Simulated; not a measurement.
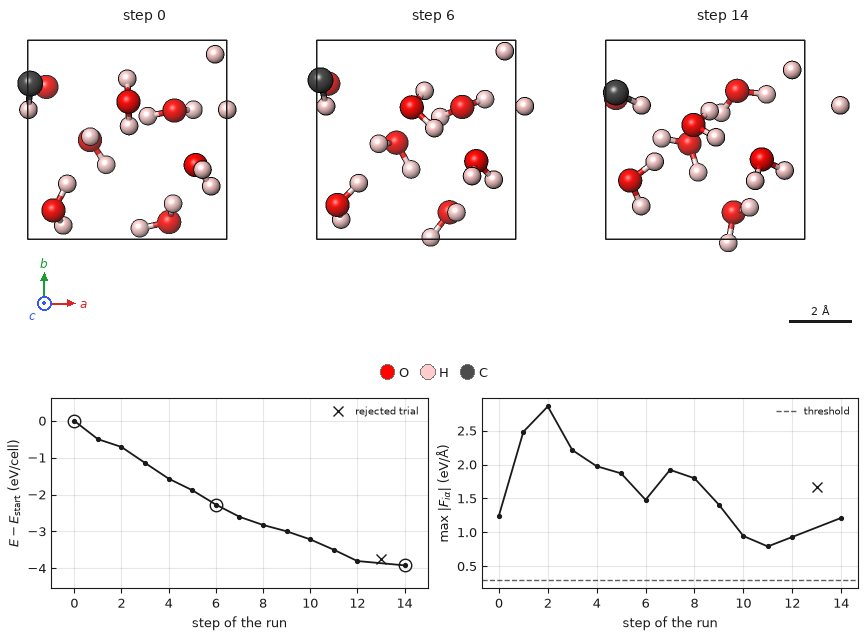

Frames of a relaxation of an amorphous cell of composition H14CO7, marked on the history of the run. Style: ball-and-stick. Shown: the cell of the calculation, along the c axis.

The cell holds 6 H2O + 1 H2CO. The run prepares the start of a later molecular dynamics calculation, from a guessed geometry.

These are results of DFT LDA, scalar-relativistic, plane waves, PAW, not measurements. (plane-wave cutoff 420 eV; k-point mesh 1 × 1 × 1; occupations fermi dirac; smearing width 0.02 eV; no spin polarisation; atoms relaxed in a fixed cell; force threshold 0.3 eV/Å; at most 15 steps)

> Describe the path.

The relaxation stopped without meeting its thresholds, so the last structure isn't shown to be converged. It used up its limit of 15 steps. The atom that moves furthest is an H atom (1.26 Å roughly along [2 0 1]). Largest moves by element: H 1.26 Å, O 1.03 Å, C 0.59 Å. The cell stays as it was. Among the contacts that change: H–O 0.969 → 1.017 Å, H–O 0.969 → 0.995 Å, C–H 1.104 → 1.126 Å, C–O 1.220 → 1.232 Å. Among the angles between lasting bonds that change: H–O–H 104.0° → 110.1°, H–O–H 104.0° → 100.0°, H–C–H 115.7° → 119.5°. Over 13 accepted moves (14 points after the start) the energy falls by 3.921 eV per cell of the calculation. The largest force component goes from 1.2 to 1.2 eV/Å. The line search rejected the trial step at point 13 of the run, counted from 0. The run took 13 s on 1 thread of Intel(R) Xeon(R) Platinum 8488C (Sapphire Rapids), with other jobs on the host, peak memory 0.38 GiB. From step 0 to 6: an H atom moves most (0.80 Å), energy −2.271 eV per cell of the calculation. From step 6 to 14: an H atom moves most (0.90 Å), energy −1.650 eV per cell of the calculation.

| step | E − E(0), meV/atom | largest force component, eV/Å | note |
| --- | --- | --- | --- |
| 0 | 0.00 | 1.2465 |  |
| 1 | -22.53 | 2.4834 |  |
| 2 | -32.21 | 2.8581 |  |
| 3 | -51.91 | 2.2145 |  |
| 4 | -71.29 | 1.9757 |  |
| 5 | -85.51 | 1.8701 |  |
| 6 | -103.22 | 1.4799 |  |
| 7 | -118.30 | 1.9220 |  |
| 8 | -128.39 | 1.7982 |  |
| 9 | -136.19 | 1.4076 |  |
| 10 | -146.15 | 0.9461 |  |
| 11 | -158.92 | 0.7922 |  |
| 12 | -172.89 | 0.9318 |  |
| 13 | -170.00 | 1.6621 | rejected |
| 14 | -178.21 | 1.2133 |  |

Limits of the set-up: the periodic images lie only 6.4 Å apart, so the values are limited by the cell's size.
